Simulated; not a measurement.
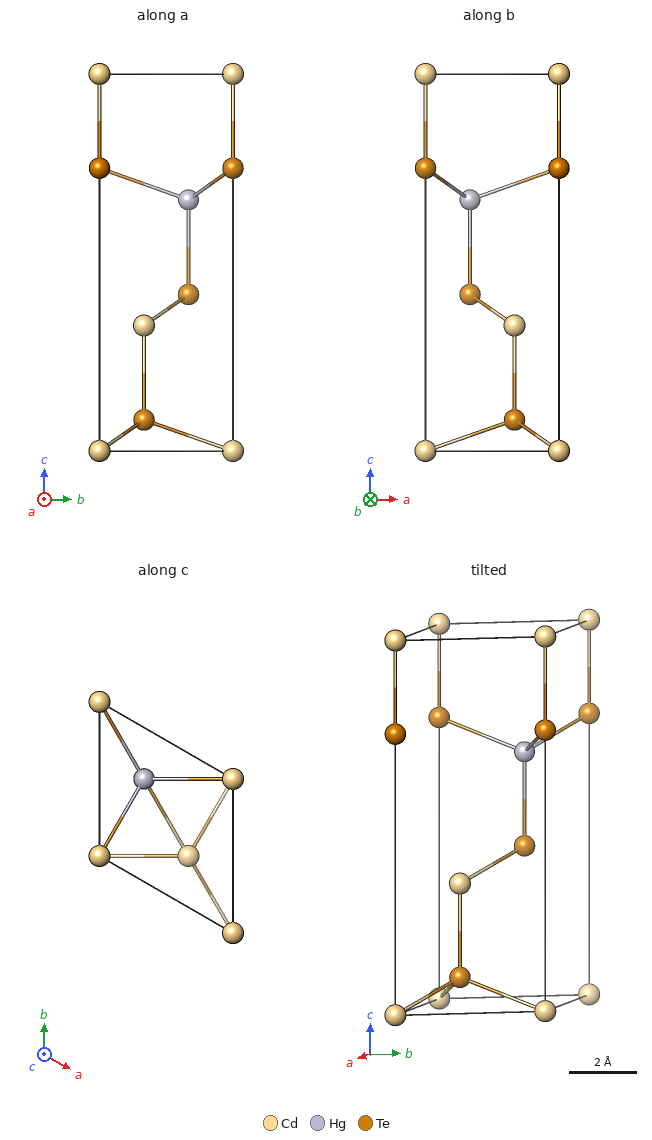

We look at a ball-and-stick model of the crystal along the a axis, along the b axis, along the c axis and slightly off an axis. The lines enclose the conventional unit cell; boundary atoms appear with their images.

Lattice parameters: a = 4.643 Å, b = 4.643 Å, c = 11.358 Å, α = 90.00°, β = 90.00°, γ = 120.00°. Put a along x and b in the xy plane.

Give the structure in the form of a POSCAR file, with free fractional coordinates to two decimals.

```
Cd Hg Te
1.0
     4.643    0.000    0.000
    -2.321    4.021    0.000
     0.000    0.000   11.358
Cd Hg Te
2 1 3
Direct
  0.00 0.00 0.00
  0.6667 0.3333 0.3334
  0.3333 0.6667 0.6667
  0.00 0.00 0.75
  0.3333 0.6667 0.42
  0.6667 0.3333 0.08
```

It derives from a structure type filled with these elements by a generator (whether the compound takes this form wasn't checked). The cell was then strained or its atoms displaced on purpose. It was relaxed at fixed volume with the program, DFT PBE, scalar-relativistic, plane waves, PAW.

The PBE fixed-volume relaxation behind this (6 atoms in its input) needed 34 s (wall time) on 4 threads of Intel Xeon 6975P-C (Granite Rapids), with a peak memory of 1.1 GiB. The host was shared, and the program was a development build.
